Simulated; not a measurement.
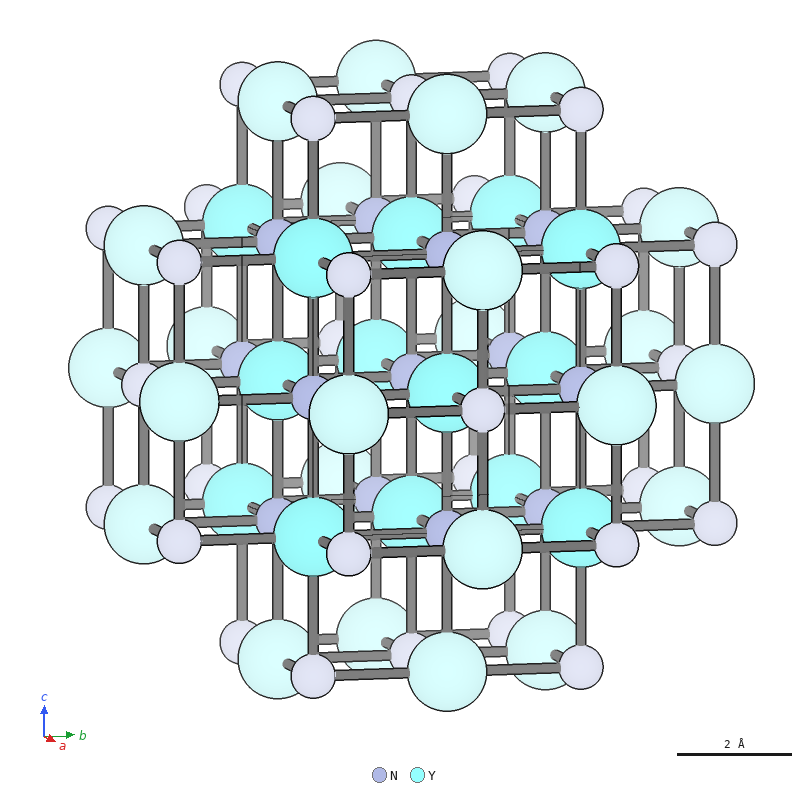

The image is a ball-and-stick drawing of a crystal, viewed slightly off an axis. The frame is the drawn cell (a repeat of the simulation cell); atoms at its boundary are shown with their periodic copies. Atoms of adjacent cells appear where they bond to atoms in the box, in fainter colours.

YN, a = 4.896 Å, b = 4.896 Å, c = 4.969 Å, α = 90.00°, β = 90.00°, γ = 90.00°. Strictly the space group is I4/mmm (No. 139, within 0.01 Å). It is a distorted form of a face-centred cubic structure, space group Fm-3m (No. 225) within 0.25 Å: rock salt (NaCl type). The structure was taken from a structure type filled with these elements by a generator (whether the compound takes this form wasn't checked). The cell was then strained or its atoms displaced on purpose. It went into a calculation with the program.

This one geometry was computed with an electronic-structure code (DFT, plane waves, PAW) at three levels of theory: HSE06, r2SCAN and PBE. It was relaxed with r2SCAN and then strained.

Q: Which level gives the highest pressure at this volume, and what does that say about its equilibrium volume?

A: Highest: PBE (-1.3 GPa), which points to the largest equilibrium volume. Lowest, with the smallest volume: HSE06 (-3.7 GPa). Levels within 0.5 GPa of each other can't be told apart.

Q: How does the band gap change with the level of theory?

A: PBE: a gap of 0.19 eV, indirect; r2SCAN: a gap of 0.57 eV, indirect; HSE06: a gap of 1.09 eV, indirect.

Q: Collect the results in a table.

A:
| level | cutoff (eV) | k-mesh of the run's cell | gap (eV) | pressure (GPa) |
| --- | --- | --- | --- | --- |
| HSE06 | 420 | 6×6×6 | 1.09 | -3.7 |
| r2SCAN | 500 | 10×10×10 | 0.57 | -2.4 |
| PBE | 420 | 10×10×10 | 0.19 | -1.3 |

Gaps are taken on the k-mesh, the band path or extra points of each run.

Wall times with 2 atoms in the input: PBE single point, 3.3 s; r2SCAN single point, 6.9 s; HSE06 single point, 95 s. They ran on 4 threads (processor not recorded). Launch command: `dft run input.yaml --threads 4 --pin off --max-ram 3686MiB --backend cpu --events-out ev --progress --plain --runs-dir out`. The times give a sense of scale, and aren't a controlled comparison. The program was a development build.
